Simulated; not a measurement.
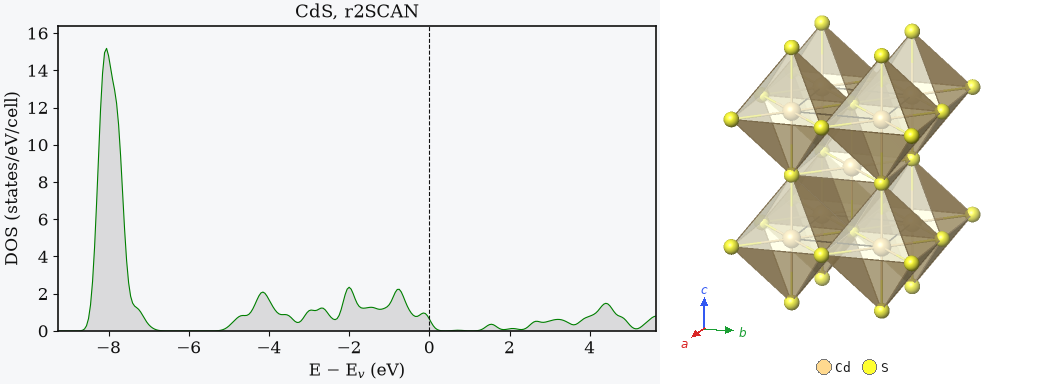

Density of states of CdS, space group I4/mmm, 2 atoms in the cell, rocksalt type, uniaxial (z) strain −1.6%, beside the structure. Computed with an electronic-structure code: DFT, r2SCAN, plane waves, PAW, no spin polarisation, 8×8×8 k mesh, 500 eV cutoff. Energies are counted from the top of the valence band. The curve is built from the levels of the k mesh with Gaussians 0.3 eV wide, which also blur the band edges.

There is a gap; over the k points computed it is 0.65 eV (indirect; the smallest direct gap is 2.48 eV). The upper group of valence states starts about 5.0 eV under the valence-band top, with a gap beneath it; it holds about 6 electrons a cell. Within the window shown, the tallest peak of the filled states lies 8.0 eV under the valence-band top, at about 15 states per eV and cell.

The r2SCAN single point behind this (2 atoms in its input) took 1.8 s on 4 threads (processor not recorded). The program was a development build.
